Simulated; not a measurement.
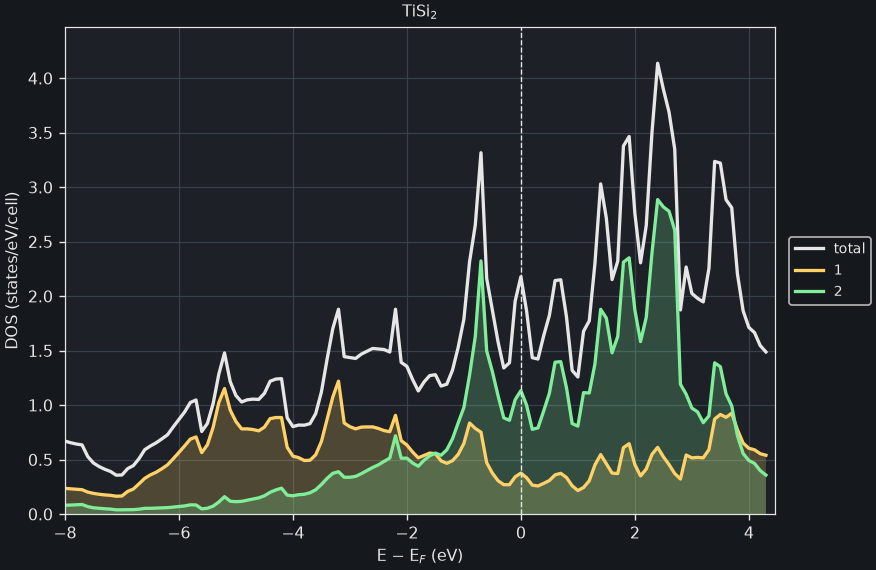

Density of states. Energies are counted from the Fermi level. The partial curves are projected on Löwdin-orthogonalised atomic shells.

Structure: AlB2-type TiSi2, space group P6/mmm, 3 atoms in the cell; a = 4.375 Å, c = 2.561 Å (hexagonal axes).

Level of theory: LDA, built-in PAW, no spin polarisation, no spin-orbit coupling, 7×7×10 k mesh in the self-consistent step, 420 eV cutoff, Fermi-Dirac smearing of 0.05 eV.

Assign each number in the legend. The candidates: Si p, Ti d.

Answer. 1 is Si p; 2 is Ti d.

Metal or insulator, and how many states lie at the Fermi level?

Answer. It is a metal. The density of states at the Fermi level is about 1.8 per eV and cell (mean within 0.25 eV), or 0.59 per atom.

The density of states comes from the program's own step for it, whose mesh and broadening can differ from those of the self-consistent step. The PAW data sets were made with another functional. The cell is at −7 GPa in this functional. The cell was built by a generator and needn't be a form met in nature.

A run of the calculation behind this (3 atoms in its input) took 2.8 s of wall time on 2 threads of Arm Neoverse V2, with a peak memory of 0.35 GiB. The command was `dft run input.yaml --threads 2 --pin off --max-ram 5632MiB --backend cpu --events-out ev --progress --plain --runs-dir out`. The host was shared, and the program was a development build.
